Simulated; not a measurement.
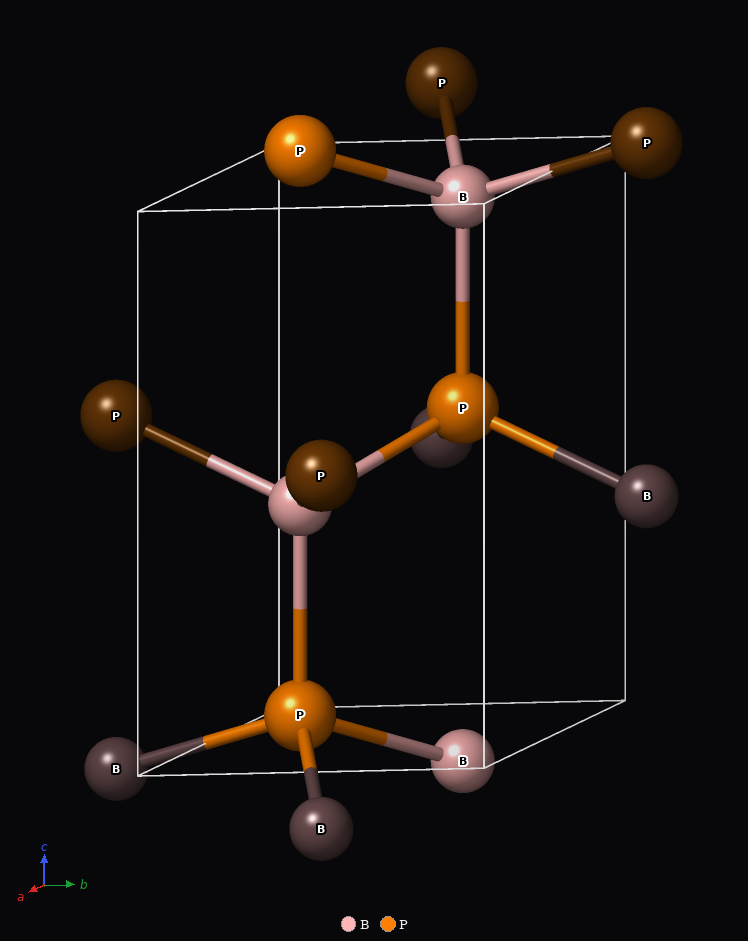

Figure: ball-and-stick view slightly off an axis. The lines enclose the conventional unit cell; boundary atoms appear with their images. Atoms just outside the outline that bond to atoms inside are added, in fainter colours. Cell: a = 3.20 Å, b = 3.20 Å, c = 5.31 Å, α = 90.00°, β = 90.00°, γ = 120.00°.

The starting point was a structure type filled with these elements by a generator (whether the compound takes this form wasn't checked). Earlier steps of the study may have refined or changed the cell and positions. The program was used for an electronic-structure calculation on it.

Q: Characterise what is shown.

A: The structure is one of BP. The atoms follow space group P6_3mc (No. 186); the Bravais lattice is primitive hexagonal. Its structure type: wurtzite. The cell comprises 2 formula units: 2 B, 2 P. The B atoms are each bonded to four P in a tetrahedral arrangement at about 2.0 Å. P bonds to four B in a tetrahedral arrangement at about 2.0 Å. The bonds build a three-dimensional framework.

Level of theory: DFT LDA, scalar-relativistic, plane waves, PAW. Settings were an energy cutoff of 420 eV, the zone sampled with 12×12×6 points, Gaussian smearing of 0.02 eV, no spin polarisation.

Q: Is the electronic structure metallic or gapped?

A: A semiconductor at this level, with a gap of 0.95 eV, indirect.

Q: What are the atomic charges by Bader's partition?

A: B +0.39 e; P -0.39 e.

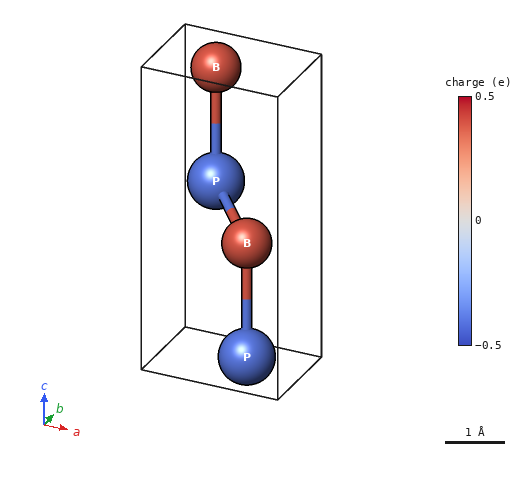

The atoms coloured by those charges. The run's cell of 4 atoms is drawn.

Q: Does this geometry sit at a stationary point of the energy?

A: No. The largest force is 0.01 eV/Å. The pressure is -6.2 GPa, so the cell would contract.

Time and hardware: the LDA single point behind this (4 atoms in its input) needed 38 s of wall time on one thread of Intel Xeon 6975P-C (Granite Rapids), with a peak memory of 0.42 GiB. Command: `dft run input.yaml --threads 1 --pin off --max-ram 2560MiB --backend cpu --events-out ev --progress --plain --runs-dir out`. The host was shared with other jobs. The program was a development build.
